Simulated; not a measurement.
# Mending a single-point calculation on Sb

System: Sb (R-3m, 2 atoms in the cell).
Method of the first run: DFT, r2SCAN, plane waves, norm-conserving potentials, spin-orbit coupling.

The structure is a generated one, with these elements put on the sites of a known structure type; it need not be a known phase. Text and figures count atoms from 1; the logs count them from 0 in places.

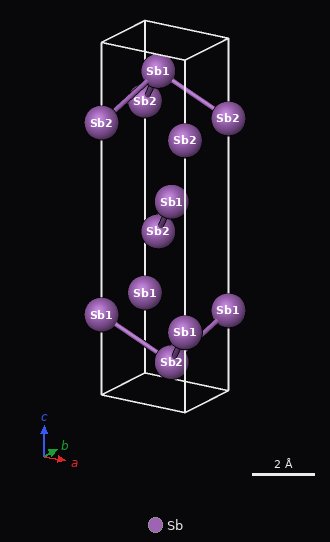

Fig. 1: The input geometry (ball-and-stick view of the cell 3 times as large as that of the calculation, set on its symmetry axes, seen slightly off an axis; atoms are numbered from 1 in the order of the input).

**Input file, the first run**
```yaml
crystal:
  lattice:
    - [2.101509, 3.639915, 0.0]
    - [-2.101509, 3.639915, 0.0]
    - [0.0, -2.42661, 3.890786]
  atoms:
    - { symbol: Sb, position: [0.22764, 0.22764, 0.68292] }
    - { symbol: Sb, position: [0.77236, 0.77236, 0.31708] }
  symmetry: { tolerance: 0.0003 }
kpoints:
  mp_grid: { grid: [5, 5, 5], shift: [0, 0, 0] }
magnetization:
  spin_polarized: true
  spin_orbit: true
scf:
  occupations: { method: fermi_dirac }
  max_iter: 100
hamiltonian:
  pseudopotentials: { kind: nc }
  xc: r2scan
basis:
  ecutwfc: 500
output:
  forces: true
  stress: true
  eigenvalues: true
```

Command:
```bash
dft run input.yaml --threads 1 --pin off --max-ram 2560MiB --backend cpu --events-out ev --progress --plain --runs-dir out
```

Hardware: 1 CPU thread, shared host.

**Output (the first run)**
```
Error: 2 input errors — fix all and re-run
  1. inconsistent input (magnetization.spin_orbit, magnetization.noncollinear): true requires noncollinear: true — spin–orbit coupling acts on 2-spinor wavefunctions; set both flags
  2. inconsistent input (magnetization.spin_orbit, hamiltonian.pseudopotentials.kind): true requires a fully-relativistic hamiltonian.pseudopotentials.kind (nc_fr or paw_fr), or kind: all_electron without datasets and paw, which then solves Dirac's equation on LAPW. paw_fr resolves this project's PAW files (source: dft) by j as it reads them
```

Diagnose this run and give a change of the input that cures it.

Answer. The input was spoiled on purpose: spin-orbit coupling on scalar files (`magnetization` and `hamiltonian.pseudopotentials`). The program refused the input: “2 input errors — fix all and re-run 1. inconsistent input (magnetization.spin_orbit, magnetization.noncollinear): true requires noncollinear: true — spin–orbit coupling acts on 2-spinor wavefunctions; set both flags 2 …”

A run of the same system that converges differs from this input as follows (lines with − go, lines with + come):
```diff
-  spin_polarized: true
-  spin_orbit: true
+  spin_polarized: false
-  max_iter: 100
-  pseudopotentials: { kind: nc }
+  pseudopotentials: { kind: paw }
```

**Output, shortened to warnings, some set-up lines, iterations and results (the second run)**
```
Warning: crystal.lattice misses the space group found at crystal.symmetry.tolerance 3.0e-4 in a digit that the deck types, which is why this is a warning: making the lattice exact moves one of its numbers by a whole unit of that number's last typed decimal, or more. The operation that it misses by the most changes a squared length by the fraction 2.55e-6. The run uses the lattice that is a …
Basis set: ecut = 500 eV, 1545 PW (Γ), exchange–correlation on 128×128×144 points (64 copies of the dense FFT grid, shifted against one another)
Symmetry: 12 space group operations
k-points: 19 of 125
Initial density: superposition of atomic densities (neutral atoms: chi_scale 0, normalization atom), corrected by the library's trained network
[...]
SCF iter   1: F=—  HF=-12998.175440 eV  |F-HF|=—  |Δ(HF+E_count)|=         —  Δρ=4.36e-3  dr2=4.65e-3  dr2_τ=2.58e-3  ethr=1.77e-3  ⟨swp⟩=6.1  Hψ=1885  notcnv=0
SCF iter   2: F=—  HF=-12998.189618 eV  |F-HF|=—  |Δ(HF+E_count)|=   1.42e-2  Δρ=2.42e-3  dr2=1.74e-3  dr2_τ=2.81e-5  ethr=1.55e-5  ⟨swp⟩=2.8  Hψ=855  notcnv=0
SCF iter   3: F=—  HF=-12998.190461 eV  |F-HF|=—  |Δ(HF+E_count)|=   8.43e-4  Δρ=6.40e-4  dr2=1.65e-4  dr2_τ=7.55e-6  ethr=5.82e-6  ⟨swp⟩=2.2  Hψ=448  notcnv=0
SCF iter   4: F=—  HF=-12998.190496 eV  |F-HF|=—  |Δ(HF+E_count)|=   3.45e-5  Δρ=1.37e-4  dr2=1.32e-5  dr2_τ=1.77e-7  ethr=5.50e-7  ⟨swp⟩=3.0  Hψ=647  notcnv=0
SCF iter   5: F=—  HF=-12998.190495 eV  |F-HF|=—  |Δ(HF+E_count)|=   2.38e-7  Δρ=4.60e-5  dr2=1.73e-6  dr2_τ=2.84e-8  ethr=4.41e-8  ⟨swp⟩=2.0  Hψ=455  notcnv=0
SCF iter   6: F=-12998.190496 eV  HF=-12998.190496 eV  |F-HF|=2.57e-8  |Δ(HF+E_count)|=   4.39e-7  Δρ=1.12e-5  dr2=9.69e-8  dr2_τ=3.35e-9  ethr=3.33e-10  ⟨swp⟩=4.5  Hψ=1720  …
SCF 1 converged in 6 iterations: F = -12998.190496 eV  dr2 = 9.69e-8
SCF converged after 6 iterations
Free energy (F): -12998.190496 eV
Harris-Foulkes:  -12998.190496 eV  (|F-HF|=2.57e-8)
Internal energy: -12998.177398 eV  (E = F + TS)
E sigma→0 (E₀):  -12998.183947 eV
Entropy (-TS):   -0.013098 eV (-6.549 meV/atom)
Fermi energy:    10.532034 eV
--- Per-component energies (eV) ---
  E_band       = -354.601992
  E_kinetic    = 414.228519
  E_local      = -3212.130700  (includes V_loc(G=0)·N_el)
  E_nonlocal   = 726.386231
  E_hartree    = 1461.545465
  E_xc         = -255.272858
  E_vxc        = -206.330535  (∫ρ·V_xc dr)
  E_paw        = -9203.981331  (= ΣΔE_a)
  E_vpaw       = -1013.715115  (= ΣTr[D̂ρ^β])
  E_aug_tail   = -0.000001  (compensation charges beyond the density's cutoff)
  E_vtau       = 13.877476  (kinetic-family band-sum trace: ∫τ·v_τ [+ j·A + Jᵃ·Aᵃ] dr)
  E_ewald      = -2929.964796
  E_core_change = 1.012074  (= ΣΔE_core)
  E_smearing   = -0.013098  (= −TS)
  E_closure    = 0.000000  (closes the sum)
  Σ components = -12998.190496   (vs F -12998.190496, Δ=0.00e0)
--- Forces (eV/Å), atoms counted from 1 ---
  atom   1  Sb     0.00000000    -0.00000000     0.75830925
  atom   2  Sb    -0.00000000     0.00000000    -0.75830925
  max |Σ_I F_I| component: 1.85e-17 eV/Å
--- Stress (GPa, compression-positive) ---
        6.552953       0.000000       0.000000
        0.000000       6.552953       0.000000
        0.000000       0.000000       3.763705
  P = ⅓ Tr σ = 5.6232 GPa (56.232 kbar)
```

**The two runs side by side**

| quantity | the first run | the second run |
| --- | --- | --- |
| outcome | refused | converged |
| free energy per atom (eV) | – | −6499.0952 |
| pressure (GPa) | – | 5.62 |
| volume per atom (Å³) | – | 29.76 |
| largest force (eV/Å) | – | 0.758 |
| SCF iterations | – | 6 |
| irreducible k-points | – | 19 |
| plane waves at Γ | – | 1545 |

Notes on the second run: The program warns: the structure was made exactly symmetric. The cell is under a pressure of 5.6 GPa at this level, so it is not at its volume of zero pressure.
